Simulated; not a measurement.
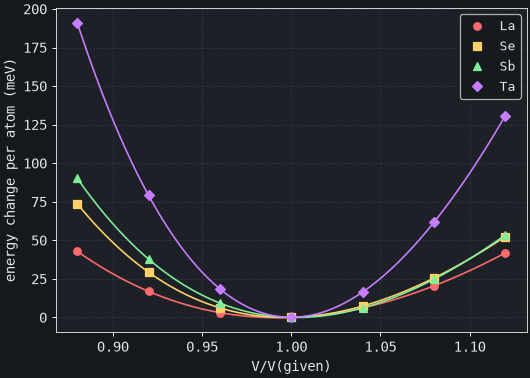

Calculation: plane-wave DFT, scalar-relativistic PAW made under PBE with cores redone for the functional, no dispersion; the given relaxed cell is scaled uniformly, energy at zero smearing counts from the unscaled cell, pressure at the given Fermi-Dirac smearing is positive in compression. Level: RPBE, no spin polarisation.

- wave cutoff: 420 eV
- smearing width: 0.1 eV

**Figure.** Energy change per atom against V/V(given), with one curve for each element, for La, Sb, Se and Ta (all in space group P6_3/mmc (No. 194)).

Settings that differ: La: k mesh 11×11×6; Se: k mesh 11×11×9; Sb: k mesh 12×12×7; Ta: k mesh 14×14×7; V(given) differs: La 39.89 Å³/atom, Se 23.08 Å³/atom, Sb 28.04 Å³/atom, Ta 19.07 Å³/atom.

The fitted equilibrium volumes, smallest first, are Ta 19.07, Se 23.01, Sb 28.11, La 39.59 Å³/atom. The fitted bulk moduli, smallest first, are La 24, Sb 54, Se 59, Ta 183 GPa.

Input of one of the runs behind the figure:
```
crystal:
  lattice:
    - [3.2508790114, 0.0, 0.0]
    - [-1.6254395057, 2.8153438085, 0.0]
    - [0.0, 0.0, 5.3912827539]
  atoms:
    - { symbol: Sb, position: [0.3333333333, 0.6666666667, 0.25] }
    - { symbol: Sb, position: [0.6666666667, 0.3333333333, 0.75] }
hamiltonian:
  xc: rpbe
  pseudopotentials:
    kind: paw
    paw:
      Sb: "pseudopotentials/Sb.paw"
basis:
  ecutwfc: 420
  fft_grid_basis: typed
kpoints:
  mp_grid: { grid: [12, 12, 7], shift: [0, 0, 0] }
magnetization:
  spin_polarized: false
scf:
  occupations: { method: fermi_dirac, width: 0.1 }
  lower_state_search: "off"
output:
  stress: true
```

Cost: 28 timed runs behind this (RPBE equation of state; inputs of 2 atoms) took 1.4 to 3.8 s of wall time each (median 2.1 s), on 2 threads of Arm Neoverse V1 (where recorded). Some hosts were shared with other jobs. The program was a development build.
